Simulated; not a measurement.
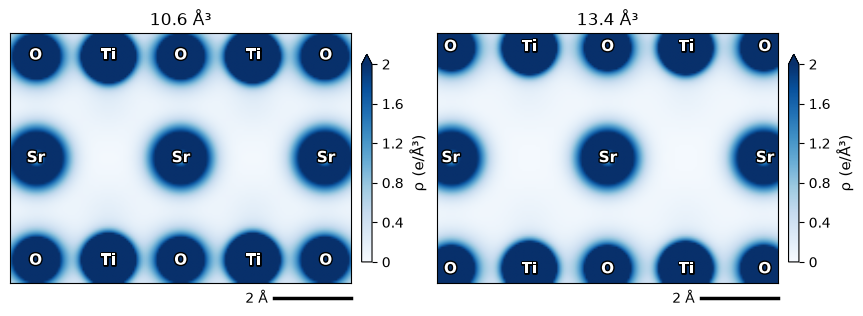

SrTiO$_{3}$. The valence charge density (pseudo) of cells scaled evenly to different volumes (given per atom above each panel), on the (011̄) plane of each (indices in the axes of the cell below), at one length scale and on one colour scale.

Started from the cubic perovskite prototype, which need not be the ambient phase; computed without spin polarisation.

All numbers below come from DFT, PBE, plane waves, PAW.

Core electrons are frozen (PAW), and the valence fields are smoothed inside the atomic spheres.

The largest cell:

```yaml
crystal:
  lattice:
    - [4.06313, 0.00000, 0.00000]
    - [0.00000, 4.06313, 0.00000]
    - [0.00000, 0.00000, 4.06313]
  atoms:
    - { symbol: Sr, position: [0.00000, 0.00000, 0.00000] }
    - { symbol: Ti, position: [0.50000, 0.50000, 0.50000] }
    - { symbol: O, position: [0.50000, 0.50000, 0.00000] }
    - { symbol: O, position: [0.50000, 0.00000, 0.50000] }
    - { symbol: O, position: [0.00000, 0.50000, 0.50000] }
```

| volume (Å³/atom) | Ti–O contact in the plane (Å) | ρ at its midpoint (e/Å³) | pressure (GPa) | gap on the mesh (eV) | 
| --- | --- | --- | --- | --- |
| 10.55 | 1.875 | 0.847 | 33.9 | 2.10 | 
| 12.29 | 1.973 | ? | ? | ? | 
| 13.42 | 2.032 | 0.586 | −13.1 | 1.65 | 

**What values belong in the row with question marks?**

Over the known rows ln ρ falls by 2.35 per Å of Ti–O distance (the line through the two), which gives 0.673 e/Å³ at 1.973 Å; the calculation gives 0.676 e/Å³. For the pressure, a straight line in volume between the neighbouring rows gives 5.4 GPa; the calculation gives −1.2, lower because pressure rises ever faster on compression. For the gap on the mesh, a straight line in volume between the neighbouring rows gives 1.83 eV; the calculation gives 1.83.

Time and hardware: 3 timed runs behind this (PBE single point; inputs of 5 atoms) took 0.95 to 1.4 s of wall time each, on 2 threads of AMD EPYC 7R13 (Zen 3). Launch command: `dft run input.yaml --threads 2 --pin off --max-ram 20275MiB --backend cpu --events-out ev --progress --plain --runs-dir out`. The hosts were shared with other jobs. The program was a development build.
